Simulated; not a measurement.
# Nudged elastic band of W₁₆C (part 3 of 3)

W₁₆C (defect cell, 17 atoms in the cell); DFT PBE, scalar-relativistic, plane waves, PAW, PAW set soft_1, no spin polarisation; cutoff 420 eV, 3×3×3 k-mesh, Gaussian smearing of 0.05 eV. It belongs to a series of runs on one base structure; here: band between the two ends.

Geometry of the input (Å; fractional positions):
```
6.3200  0.0000  0.0000
0.0000  6.3200  0.0000
0.0000  0.0000  6.3200
W  0.0172  -0.0106  0.0003
W  0.4973  -0.0104  0.0004
W  0.0172  0.5092  0.0003
W  0.0048  0.0015  0.5004
W  0.2573  0.2492  0.2482
W  0.4971  0.5091  0.0004
W  0.5098  0.0017  0.5004
W  0.7575  0.2494  0.2018
W  0.0051  0.4971  0.5004
W  0.2574  0.7494  0.2545
W  0.2573  0.2492  0.7524
W  0.5097  0.4970  0.5004
W  0.7572  0.7493  0.2479
W  0.7574  0.2493  0.7993
W  0.2574  0.7494  0.7463
W  0.7572  0.7492  0.7528
C  0.7574  0.2493  0.5005
```

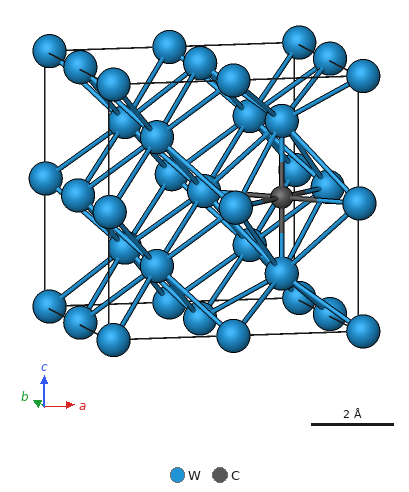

**Figure 1.** The starting structure (ball-and-stick view of the cell of the calculation, seen slightly off an axis). An atom can appear more than once, as a periodic image.

## Output, continued
```
  k-point 13: bands = ["-51.1354", "-51.1075", "-51.1030", "-51.0799", "-51.0632", "-51.0600", "-51.0451", "-51.0132", "-50.9971", "-50.9914", "-50.9875", "-50.9811", "-50.9485", "-50.9100", "-50.9081", "-50.8737", "-15.9953", "-15.9440", "-15.9072", "-15.8910", "-15.8446", "-15.8204", "-15.8131", "-15.7959", "-15.7771", "-15.7654", "-15.7427", "-15.7153", "-15.6835", "-15.6501", "-15.5887", "-15.5655", "-15.5391", "-15.5318", "-15.5214", "-15.4806", "-15.4619", "-15.4399", "-15.4169", "-15.2926", "-15.2593", "-15.1340", "-15.1237", "-15.0937", "-15.0846", "-15.0767", "-15.0725", "-15.0369", "-15.0202", "-15.0077", "-14.9834", "-14.9637", "-14.9278", "-14.9069", "-14.8999", "-14.8762", "-14.8241", "-14.8180", "-14.8108", "-14.7952", "-14.7767", "-14.7245", "-14.7218", "-14.6636", "10.5381", "15.0443", "15.6103", "15.9343", "16.2856", "16.6519", "16.8235", "17.2232", "17.5199", "17.5682", "17.7091", "18.0424", "18.1554", "18.2397", "18.3099", "18.4166", "18.6462", "18.7180", "18.7445", "18.8729", "18.9737", "19.0239", "19.2993", "19.3582", "19.5427", "19.5706", "19.6759", "19.7310", "19.7981", "19.8880", "19.9489", "19.9960", "20.1275", "20.1652", "20.3047", "20.3428", "20.3729", "20.4519", "20.4836", "20.5682", "20.6042", "20.7020", "20.7234", "20.7698", "20.8554", "20.9322", "21.0009", "21.5906", "22.5144", "22.6712", "23.1945", "23.8777", "24.0020", "24.0755", "24.1978", "24.2384", "24.2931", "24.3192", "24.6373", "24.6999", "24.8527", "24.9203", "24.9430", "25.1008", "25.1561", "25.2575", "25.4715", "25.5459", "25.6524", "25.6717", "25.7238", "25.7649", "25.8218"]
this run last wrote the band of iteration 7 to [file]
--- NEB band (7 images, 7 band iterations, 406 SCF iterations) ---
  forward barrier  = 1.564688 eV
  backward barrier = 1.564840 eV
  lagrangian_above_aufbau_ev (what the smearing adds, to first order; not taken off the barriers): saddle image -0.006888 eV, end points -0.003182 and -0.003273 eV
  climbing image's point = a first-order saddle point (lowest curvatures found: -6.94 and 4.63 eV/Å²)
  energies are F+E_penalty+E_count in eV, relative to image 0
  image     s (Å)  Δ vs image 0  max|band force component| (eV/Å)
      0    0.0000      0.000000                                 —
      1    0.2875      0.369470                          1.676e-2
      2    0.5751      1.152596                          2.220e-2
  *   3    0.8629      1.564688                          2.179e-2
      4    1.1519      1.156676                          1.428e-2
      5    1.4409      0.370057                          1.249e-2
      6    1.7299     -0.000152                                 —
  saddle-point geometry (image 3):
  cell:  # Å, volume = 252.4360 Å³
    - [6.32, 0.0, 0.0]
    - [0.0, 6.32, 0.0]
    - [0.0, 0.0, 6.32]
  atoms:
    - { symbol: W, position: [0.006420938434991444, -0.005287493757979596, -0.0032989048514503083] }
    - { symbol: W, position: [0.49318222995739724, -0.0031935416879292676, -0.003304480673891698] }
    - { symbol: W, position: [0.006372454062487889, 0.5046628283174743, -0.003252205570407339] }
    - { symbol: W, position: [0.006534738309238046, -0.03156061247243119, 0.49671755143692653] }
    - { symbol: W, position: [0.253524577211627, 0.24995126496283257, 0.24863265210027796] }
    - { symbol: W, position: [0.4932691872746112, 0.5026391888556306, -0.0032581182052830405] }
    - { symbol: W, position: [0.5038473477742041, 0.0013525824206692785, 0.49676802890523225] }
    - { symbol: W, position: [0.7504847658815118, 0.24959814957960202, 0.21523246939232538] }
    - { symbol: W, position: [0.006888114944685844, 0.5312913663040455, 0.49681860881137985] }
    - { symbol: W, position: [0.26399099581414986, 0.7498241726343826, 0.24386048012561565] }
    - { symbol: W, position: [0.2535029977629161, 0.249964019727912, 0.7448382993802528] }
    - { symbol: W, position: [0.50413901437677, 0.4980325729761909, 0.49679038701998024] }
    - { symbol: W, position: [0.7510046887676274, 0.7497190645405405, 0.24153726876900594] }
    - { symbol: W, position: [0.7504632148196648, 0.2497124219106624, 0.7781459073347494] }
    - { symbol: W, position: [0.263978833323177, 0.7498584978159278, 0.7496324132920137] }
    - { symbol: W, position: [0.7509975951865452, 0.749765330734152, 0.7518484376708364] }
    - { symbol: C, position: [0.8784044660983951, 0.25016820713831756, 0.49670203006243596] }
```

## The last band as extended XYZ (Å, eV, eV/Å)
```
17
Lattice="6.3200 0.0000 0.0000 0.0000 6.3200 0.0000 0.0000 0.0000 6.3200" Properties=species:S:1:pos:R:3:forces:R:3 image=0 energy=-166422.88770
W     0.1086   -0.0671    0.0022    0.0062  -0.0021   0.0076
W     3.1431   -0.0657    0.0023    0.0020  -0.0213   0.0081
W     0.1087    3.2183    0.0021    0.0097   0.0057   0.0035
W     0.0302    0.0093    3.1625    0.0175   0.0107  -0.0032
W     1.6264    1.5752    1.5684   -0.0052   0.0089  -0.0138
W     3.1420    3.2172    0.0023    0.0196   0.0155   0.0037
W     3.2218    0.0105    3.1624   -0.0144  -0.0028  -0.0032
W     4.7872    1.5764    1.2753   -0.0110  -0.0068  -0.0094
W     0.0320    3.1414    3.1624   -0.0091  -0.0060   0.0002
W     1.6267    4.7363    1.6082   -0.0119  -0.0121  -0.0034
W     1.6262    1.5752    4.7553   -0.0034   0.0109   0.0286
W     3.2215    3.1413    3.1624   -0.0044  -0.0061  -0.0007
W     4.7855    4.7356    1.5668    0.0111  -0.0008   0.0159
W     4.7867    1.5753    5.0513   -0.0045   0.0106  -0.0065
W     1.6269    4.7365    4.7165   -0.0154  -0.0166   0.0018
W     4.7854    4.7350    4.7580    0.0125   0.0067  -0.0171
C     4.7868    1.5755    3.1635    0.0006   0.0057  -0.0120
17
Lattice="6.3200 0.0000 0.0000 0.0000 6.3200 0.0000 0.0000 0.0000 6.3200" Properties=species:S:1:pos:R:3:forces:R:3 image=1 energy=-166422.51823
W     0.0726   -0.0571   -0.0055    0.2210  -0.0957   0.0030
W     3.1188   -0.0523   -0.0054    0.1126  -0.1244   0.0018
W     0.0725    3.2095   -0.0051    0.2226   0.1049  -0.0003
W     0.0589   -0.0521    3.1546    0.0094   0.6005   0.0006
W     1.6229    1.5775    1.5682    0.1313  -0.0149  -0.0947
W     3.1193    3.2049   -0.0052    0.1053   0.1326   0.0005
W     3.2199    0.0163    3.1549    0.2252   0.0269  -0.0034
W     4.7678    1.5761    1.2883    0.1928   0.0008  -0.3063
W     0.0597    3.2055    3.1549    0.0119  -0.5906  -0.0029
W     1.6367    4.7368    1.5833   -0.0440   0.0019   0.1486
W     1.6228    1.5775    4.7413    0.1325  -0.0150   0.0957
W     3.2212    3.1368    3.1549    0.2149  -0.0266  -0.0038
W     4.7676    4.7362    1.5564    0.1718   0.0093   0.0676
W     4.7677    1.5765    5.0211    0.1931  -0.0040   0.3144
W     1.6366    4.7368    4.7262   -0.0418   0.0008  -0.1477
W     4.7676    4.7364    4.7530    0.1718   0.0073  -0.0654
C     5.0450    1.5781    3.1549   -2.0305  -0.0138  -0.0077
17
Lattice="6.3200 0.0000 0.0000 0.0000 6.3200 0.0000 0.0000 0.0000 6.3200" Properties=species:S:1:pos:R:3:forces:R:3 image=2 energy=-166421.73510
W     0.0523   -0.0439   -0.0132    0.1771  -0.0923   0.0027
W     3.1128   -0.0355   -0.0132    0.0461  -0.1284   0.0055
W     0.0520    3.1984   -0.0128    0.1826   0.1040   0.0008
W     0.0641   -0.1232    3.1470    0.2907   0.6997  -0.0014
W     1.6144    1.5786    1.5702    0.1793  -0.0165  -0.0967
W     3.1136    3.1899   -0.0130    0.0354   0.1391   0.0045
W     3.1984    0.0141    3.1472    0.2062   0.0674  -0.0053
W     4.7523    1.5769    1.3179    0.1598  -0.0005  -0.4820
W     0.0660    3.2796    3.1475    0.2783  -0.7070  -0.0072
W     1.6516    4.7377    1.5580   -0.0769   0.0048   0.0832
W     1.6142    1.5786    4.7238    0.1808  -0.0166   0.0981
W     3.2008    3.1405    3.1473    0.1897  -0.0659  -0.0057
W     4.7564    4.7373    1.5423    0.1675   0.0072   0.0977
W     4.7520    1.5775    4.9759    0.1636  -0.0068   0.4870
W     1.6515    4.7377    4.7363   -0.0769   0.0039  -0.0863
W     4.7564    4.7375    4.7514    0.1668   0.0063  -0.0922
C     5.3010    1.5790    3.1469   -2.2702   0.0014  -0.0026
17
Lattice="6.3200 0.0000 0.0000 0.0000 6.3200 0.0000 0.0000 0.0000 6.3200" Properties=species:S:1:pos:R:3:forces:R:3 image=3 energy=-166421.32301
W     0.0406   -0.0334   -0.0208   -0.0059   0.0081   0.0013
W     3.1169   -0.0202   -0.0209    0.0048   0.0030   0.0046
W     0.0403    3.1895   -0.0206   -0.0021   0.0118   0.0003
W     0.0413   -0.1995    3.1393    0.0149   0.0160  -0.0002
W     1.6023    1.5797    1.5714   -0.0119  -0.0218  -0.0165
W     3.1175    3.1767   -0.0206    0.0011   0.0036   0.0018
W     3.1843    0.0085    3.1396    0.0009   0.0112  -0.0069
W     4.7431    1.5775    1.3603    0.0004   0.0015  -0.0074
W     0.0435    3.3578    3.1399    0.0071   0.0090  -0.0075
W     1.6684    4.7389    1.5412    0.0065   0.0031  -0.0004
W     1.6021    1.5798    4.7074   -0.0103  -0.0216   0.0178
W     3.1862    3.1476    3.1397   -0.0094  -0.0018  -0.0075
W     4.7463    4.7382    1.5265    0.0006   0.0031   0.0182
W     4.7429    1.5782    4.9179    0.0019  -0.0065   0.0156
W     1.6683    4.7391    4.7377    0.0075   0.0009   0.0002
W     4.7463    4.7385    4.7517   -0.0002   0.0021  -0.0096
C     5.5515    1.5811    3.1392   -0.0060  -0.0218  -0.0040
17
Lattice="6.3200 0.0000 0.0000 0.0000 6.3200 0.0000 0.0000 0.0000 6.3200" Properties=species:S:1:pos:R:3:forces:R:3 image=4 energy=-166421.73102
W     0.0305   -0.0239   -0.0285   -0.1745   0.0757   0.0012
W     3.1341   -0.0098   -0.0285    0.0817   0.0846   0.0026
W     0.0305    3.1822   -0.0283   -0.1750  -0.0625  -0.0004
W     0.0326   -0.2487    3.1315   -0.1509  -0.4673   0.0005
W     1.5875    1.5803    1.5701   -0.2090  -0.0119   0.0484
W     3.1343    3.1687   -0.0283    0.0792  -0.0810   0.0001
W     3.1722    0.0010    3.1318   -0.1883  -0.0698  -0.0036
W     4.7204    1.5788    1.4294   -0.2739   0.0060   0.7124
W     0.0340    3.4095    3.1321   -0.1619   0.4750  -0.0053
W     1.6721    4.7398    1.5191   -0.0261   0.0010  -0.1330
W     1.5877    1.5803    4.6937   -0.2087  -0.0118  -0.0508
W     3.1732    3.1574    3.1319   -0.1978   0.0797  -0.0041
W     4.7343    4.7392    1.5092   -0.1795   0.0044  -0.0801
W     4.7206    1.5794    4.8332   -0.2749  -0.0006  -0.7069
W     1.6721    4.7400    4.7443   -0.0249  -0.0006   0.1329
W     4.7342    4.7396    4.7537   -0.1797   0.0021   0.0870
C     5.8035    1.5812    3.1313    2.2643  -0.0228  -0.0009
17
Lattice="6.3200 0.0000 0.0000 0.0000 6.3200 0.0000 0.0000 0.0000 6.3200" Properties=species:S:1:pos:R:3:forces:R:3 image=5 energy=-166422.51764
W     0.0184   -0.0164   -0.0362   -0.1691   0.0445   0.0012
W     3.1488    0.0091   -0.0362    0.0515   0.1472   0.0031
W     0.0185    3.1774   -0.0361   -0.1709  -0.0390  -0.0001
W     0.0178   -0.2852    3.1239   -0.1894  -0.3093   0.0001
W     1.5664    1.5811    1.5650   -0.2330  -0.0054   0.0108
W     3.1491    3.1519   -0.0361    0.0473  -0.1459   0.0015
W     3.1635   -0.0075    3.1240   -0.1368  -0.0681  -0.0027
W     4.7262    1.5800    1.4949   -0.0035   0.0069   0.5986
W     0.0181    3.4478    3.1241   -0.1925   0.3035  -0.0028
W     1.6665    4.7408    1.4953   -0.1018   0.0005  -0.1287
W     1.5669    1.5811    4.6836   -0.2347  -0.0051  -0.0164
W     3.1640    3.1685    3.1241   -0.1417   0.0731  -0.0033
W     4.7139    4.7403    1.4898   -0.2250   0.0037  -0.0914
W     4.7269    1.5804    4.7523   -0.0092   0.0029  -0.5926
W     1.6663    4.7409    4.7528   -0.0996  -0.0007   0.1276
W     4.7139    4.7407    4.7579   -0.2253   0.0007   0.0954
C     6.0607    1.5814    3.1235    2.0336  -0.0096  -0.0002
17
Lattice="6.3200 0.0000 0.0000 0.0000 6.3200 0.0000 0.0000 0.0000 6.3200" Properties=species:S:1:pos:R:3:forces:R:3 image=6 energy=-166422.88785
W    -0.0001   -0.0131   -0.0436   -0.0001   0.0042  -0.0040
W     3.1599    0.0269   -0.0437    0.0001   0.0145  -0.0022
W    -0.0001    3.1768   -0.0436   -0.0001  -0.0061  -0.0044
W    -0.0001   -0.3067    3.1162   -0.0002   0.0106   0.0016
W     1.5647    1.5817    1.5510    0.0079   0.0003  -0.0029
W     3.1599    3.1365   -0.0438    0.0000  -0.0132  -0.0006
W     3.1599   -0.0123    3.1161   -0.0001  -0.0113   0.0017
W     4.7551    1.5817    1.5510   -0.0074   0.0003  -0.0024
W    -0.0001    3.4701    3.1163   -0.0001  -0.0091   0.0005
W     1.6428    4.7417    1.4736   -0.0043  -0.0001   0.0005
W     1.5650    1.5817    4.6815    0.0014   0.0002   0.0017
W     3.1599    3.1759    3.1161    0.0000   0.0093   0.0013
W     4.6769    4.7417    1.4735    0.0048  -0.0001   0.0010
W     4.7548    1.5817    4.6814   -0.0016   0.0001   0.0024
W     1.6429    4.7417    4.7588   -0.0066  -0.0001   0.0014
W     4.6769    4.7417    4.7588    0.0063  -0.0001   0.0014
C     6.3199    1.5817    3.1161    0.0000   0.0005   0.0030
```

## Key numbers

| quantity | value |
| --- | --- |
| outcome | converged |
| highest image above the start | 1.565 eV |
| highest image above the end | 1.565 eV |
| electrons treated | 228 |
| hardware | 4 threads of INTEL XEON PLATINUM @ 2.10GHz (Emerald Rapids), 24 GiB of memory available, shared host |
| wall time | 9.6 min (CPU time 28 min) |
| peak memory | 3.3 GiB |

## Notes

Spin–orbit coupling is left out, which matters for W.
